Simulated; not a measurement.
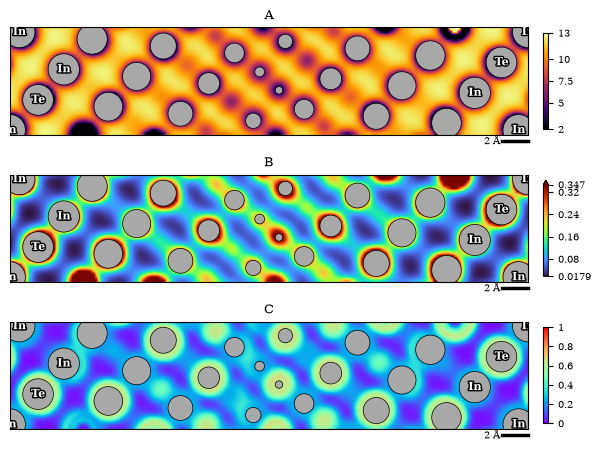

In$_{4}$Te$_{3}$: 3 fields on the (111) plane of the conventional cell, with unlabelled colour scales. Grey discs cover the atomic cores.

Space group R-3m; a generated structure, not necessarily the stable one; changed on purpose from its base cell (volume × 0.97, shape and atoms relaxed).

These are results of DFT PBE, scalar-relativistic, plane waves, PAW, not measurements.

### Match the panels to the quantities (electron localisation function, electrostatic potential energy of an electron and valence pseudo-density).

Panel A: electrostatic potential energy of an electron (low next to the atoms, rising into the space between them). Panel B: valence pseudo-density. Panel C: electron localisation function. From the grid: In–Te (3.07 Å): the density is about 0.24 e/Å³ at the midpoint; the ELF peaks at about 0.65 in the valence shell of Te, 1.3 Å from its nucleus, and drops to about 0.20 between the two atoms. In–Te (3.11 Å): ρ at the midpoint is about 0.22 e/Å³; the ELF peaks at about 0.65 in the valence shell of Te, 1.3 Å from its nucleus, and drops to about 0.20 between the two atoms.

Cost: the PBE fixed-volume relaxation behind this (7 atoms in its input) took 5.4 min on one thread of Intel Xeon 6975P-C (Granite Rapids), with a peak memory of 1.6 GiB. Command: `dft run input.yaml --threads 1 --pin off --max-ram 2560MiB --backend cpu --events-out ev --progress --plain --runs-dir out`. The host was shared, and the program was a development build.
